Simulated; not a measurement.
## Single-point calculation of LiH (part 2 of 2)

Continued. System: LiH (P6₃/mmc, 4 atoms in the cell). Method: DFT, LC-wPBE, plane waves, PAW, no spin polarisation; cutoff 420 eV, 6×6×4 k-mesh, fixed occupations. The structure was built on a prototype by a generator. The geometry comes from this level: r2SCAN.

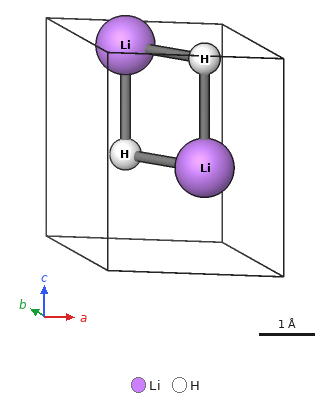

**Figure 1.** The structure as given in the input (ball-and-stick view of the cell of the calculation, seen slightly off an axis). An atom can appear more than once, as a periodic image.

```
hybrid outer 3: dexx = +1.261e-9 eV, tail = 1.21e-9 eV, Δε = 5.98e-5 eV (about 1.16e-5 eV left of the loop's levels), ΔF = 6.48e-17 eV/Å (tail 6.45e-17)
hybrid SCF converged: 3 outer / 11 inner (+2 warm-up), last move |dexx| = 1.26e-9 eV, tail = 1.21e-9 eV
Stability not checked: this state was not tested for a lower state beside it, because the functional holds exact exchange (a hybrid, or Hartree-Fock), whose exchange loop this test does not read (fock_operator; see scf.lower_state_search)
Free energy (F): -443.757725 eV
Frozen-core exchange: fock
Harris-Foulkes:  -443.757725 eV  (|F-HF|=2.42e-10)
Internal energy: -443.757725 eV  (E = F + TS)
E sigma→0 (E₀):  -443.757725 eV
Fermi energy:    -3.023326 eV
--- Per-component energies (eV) ---
  E_band       = -226.351670
  E_kinetic    = 71.787037
  E_local      = -273.762982  (includes V_loc(G=0)·N_el)
  E_nonlocal   = -63.563888
  E_hartree    = 79.197263
  E_xc         = -17.915934
  E_vxc        = -27.539972  (∫ρ·V_xc dr)
  E_exx        = -41.719577  (= α·E_x^exact, valence–valence)
  E_paw        = -24.774134  (= ΣΔE_a)
  E_vpaw       = -8.224955  (= ΣTr[D̂ρ^β])
  E_aug_tail   = -0.002336  (compensation charges beyond the density's cutoff)
  E_ewald      = -173.003174
  E_smearing   = -0.000000  (= −TS)
  E_closure    = 0.000000  (closes the sum)
  Σ components = -443.757725   (vs F -443.757725, Δ=0.00e0)
--- Forces (eV/Å), atoms counted from 1 ---
  atom   1  Li     0.00000000     0.00000000    -0.00000000
  atom   2  Li    -0.00000000     0.00000000     0.00000000
  atom   3  H      0.00000000     0.00000000    -0.00000000
  atom   4  H     -0.00000000     0.00000000     0.00000000
  max |Σ_I F_I| component: 9.11e-18 eV/Å
--- Stress (GPa, compression-positive) ---
       -0.231430      -0.000000      -0.000000
       -0.000000      -0.231430       0.000000
       -0.000000       0.000000       0.132705
  P = ⅓ Tr σ = -0.1101 GPa (-1.101 kbar)
--- Band table (eV; the first three rows and the last of 21) ---
  k-point 0: bands = ["-50.1546", "-50.0712", "-10.3044", "-3.0233", "5.8930", "14.7152", "14.7152", "15.1508", "17.2610"]
  k-point 1: bands = ["-50.1413", "-50.0821", "-9.7758", "-5.3543", "9.0213", "14.9657", "15.2962", "15.2962", "17.6632"]
  k-point 2: bands = ["-50.1109", "-50.1109", "-8.1464", "-8.1464", "13.4613", "13.4613", "16.8923", "16.8923", "16.8923"]
  k-point 20: bands = ["-50.0923", "-50.0923", "-5.8309", "-5.8309", "6.9472", "6.9472", "10.5118", "10.5118", "19.4442"]
```

## File rho_z.tsv
```
# z_ang	rho[e/angstrom^3]
# format = dft-planar-average/11
# lattice	3.255827932	-0.000000000	0.000000000
# lattice	-1.627913966	2.819629700	0.000000000
# lattice	0.000000000	0.000000000	4.068443070
# sites	4
# site	3	0.000000000	1.879753133	-0.254277692
# site	3	1.627913966	0.939876567	1.779943843
# site	1	0.000000000	1.879753133	1.779943843
# site	1	1.627913966	0.939876567	3.814165379
0.000000	3.490680e-1
0.135615	2.063931e-1
0.271230	1.212972e-1
0.406844	8.670983e-2
0.542459	7.235060e-2
0.678074	6.563228e-2
0.813689	6.494588e-2
0.949303	7.004599e-2
1.084918	8.210687e-2
1.220533	1.091713e-1
1.356148	1.790408e-1
1.491762	3.099878e-1
1.627377	4.615791e-1
1.762992	5.424563e-1
1.898607	4.921318e-1
2.034222	3.490680e-1
2.169836	2.063931e-1
2.305451	1.212972e-1
2.441066	8.670983e-2
2.576681	7.235060e-2
2.712295	6.563228e-2
2.847910	6.494588e-2
2.983525	7.004599e-2
3.119140	8.210687e-2
3.254754	1.091713e-1
3.390369	1.790408e-1
3.525984	3.099878e-1
3.661599	4.615791e-1
3.797214	5.424563e-1
3.932828	4.921318e-1
```

## File v_z.tsv
```
# z_ang	v_es[eV]	v_tot[eV]
# format = dft-planar-average/11
# xc	lc_wpbe
# density_cutoff_ev	1680
# datasets	Li=:simpson_from_first_knot:soft:fock	H=:simpson_from_first_knot:soft:fock
# lattice	3.255827932	-0.000000000	0.000000000
# lattice	-1.627913966	2.819629700	0.000000000
# lattice	0.000000000	0.000000000	4.068443070
# sites	4
# site	3	0.000000000	1.879753133	-0.254277692
# site	3	1.627913966	0.939876567	1.779943843
# site	1	0.000000000	1.879753133	1.779943843
# site	1	1.627913966	0.939876567	3.814165379
0.000000	-2.006555e0	-6.178308e0
0.135615	-3.040122e-1	-4.044144e0
0.271230	1.063714e0	-2.217181e0
0.406844	2.099229e0	-1.081022e0
0.542459	2.695608e0	-7.173166e-1
0.678074	2.904225e0	-2.050716e-1
0.813689	2.930540e0	-8.070270e-2
0.949303	2.768487e0	-6.256717e-1
1.084918	2.300189e0	-9.449044e-1
1.220533	1.348186e0	-1.850552e0
1.356148	8.021135e-2	-3.542715e0
1.491762	-1.577632e0	-5.647739e0
1.627377	-3.144454e0	-7.555923e0
1.762992	-3.923464e0	-8.441352e0
1.898607	-3.439467e0	-7.898997e0
2.034222	-2.006555e0	-6.178308e0
2.169836	-3.040122e-1	-4.044144e0
2.305451	1.063714e0	-2.217181e0
2.441066	2.099229e0	-1.081022e0
2.576681	2.695608e0	-7.173166e-1
2.712295	2.904225e0	-2.050716e-1
2.847910	2.930540e0	-8.070270e-2
2.983525	2.768487e0	-6.256717e-1
3.119140	2.300189e0	-9.449044e-1
3.254754	1.348186e0	-1.850552e0
3.390369	8.021135e-2	-3.542715e0
3.525984	-1.577632e0	-5.647739e0
3.661599	-3.144454e0	-7.555923e0
3.797214	-3.923464e0	-8.441352e0
3.932828	-3.439467e0	-7.898997e0
```

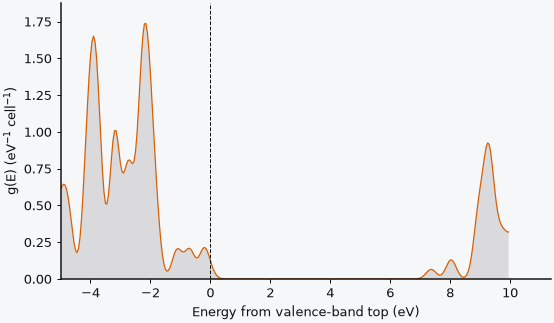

**Figure 2.** Density of states (the curve is built from the levels of the k mesh with Gaussians 0.4 eV wide, which also blur the band edges), with energies from the valence-band top. There is a gap of 7.36 eV on the k-point mesh. Small ripples come from the finite k-point mesh.

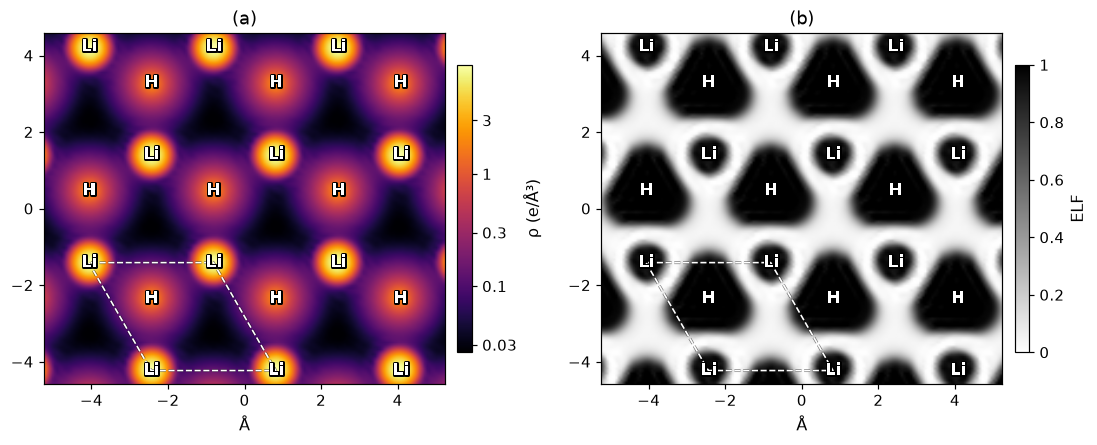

**Figure 3.** (a) valence electron density; (b) electron localisation function on the (001) plane of the conventional cell. Atoms in the plane: Li and H. Li–H (1.88 Å): the density is about 0.16 e/Å³ at the midpoint; the ELF climbs to about 1 towards the hydrogen, as it does in any bond to H. Away from the nuclei the density in this plane falls to 0.03 e/Å³ at its lowest. The strong features right at Li lie inside the PAW spheres (semicore, d or f shells) and say nothing about bonding. The fields are those of the smooth PAW valence density.

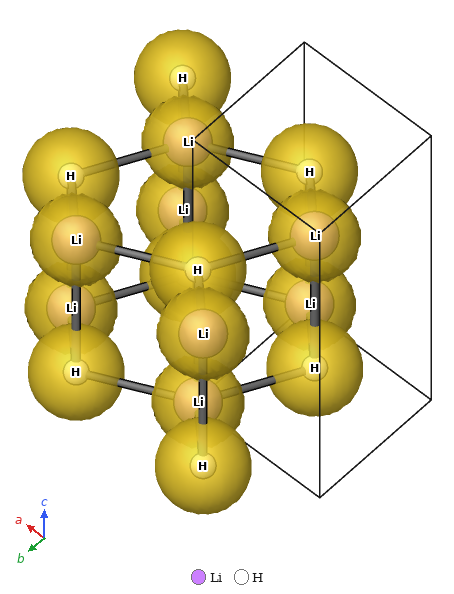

**Figure 4.** Isosurface of the valence pseudo-density at 0.3 e/Å³ (yellow), seen at an oblique angle. Sticks mark near contacts. The outline is the cell set on symmetry axes. At this value the density breaks into separate islands; it holds about 65 % of the electrons treated as valence (semicore included). It is pinched off along the Li–H (1.88 Å) and Li–H (2.03 Å) contacts. On the grid the lowest density along these lines, outside the cores, is 0.14 e/Å³ (Li–H, 1.88 Å) and 0.11 e/Å³ (Li–H, 2.03 Å).

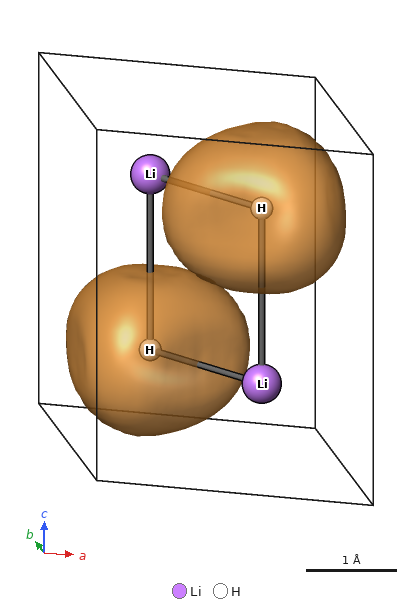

**Figure 5.** Isosurface of the ELF at 0.75 (orange), seen slightly off an axis. Only the valence region is drawn (cores and ρ < 0.01 e/Å³ removed). Sticks mark near contacts. The outline is the cell set on symmetry axes. Values along some short contacts: Li–H (1.88 Å): the ELF climbs to about 1 towards the hydrogen.

The run was set up as follows.

## Input
```yaml
crystal:
  lattice:
    - [3.2558279323, 0.0, 0.0]
    - [-1.6279139661, 2.8196296997, 0.0]
    - [0.0, 0.0, 4.0684430705]
  atoms:
    - { symbol: Li, position: [0.3333333333, 0.6666666667, -0.0625093483] }
    - { symbol: Li, position: [0.6666666667, 0.3333333333, 0.4374906517] }
    - { symbol: H, position: [0.3333333333, 0.6666666667, 0.4375093483] }
    - { symbol: H, position: [0.6666666667, 0.3333333333, 0.9375093483] }
kpoints:
  mp_grid: { grid: [6, 6, 4] }
hamiltonian:
  xc: lc_wpbe
scf:
  occupations: { method: fixed }
  n_extra_bands: 5
output:
  forces: true
  stress: true
  eigenvalues: true
  write_density: true
  write_potential: true
  elf: true
  volumetric_format: npy
```

Launch command:
```bash
dft run input.yaml --threads 2 --pin off --max-ram 2211MiB --backend cpu --events-out ev --progress --plain --runs-dir out
```

## Summary

```tsv
quantity	value
outcome	converged
space group (tolerance 0.01 Å)	P6₃/mmc (194)
electrons treated	8
free energy	−443.7577 eV
Fermi energy	−3.023 eV
gap on the k-point mesh	7.36 eV
pressure	−0.11 GPa
largest force (length of the vector)	under 0.001 eV/Å
hardware	2 threads of Intel Xeon (Granite Rapids), 32 GiB of memory available, shared host
wall time	10 s (CPU time 19 s)
peak memory	0.78 GiB
```

## Notes

Warnings of the run: the exchange loop's threshold is looser than advised for the stress; the SCF threshold is looser than advised for the printed stress; the structure was made exactly symmetric.
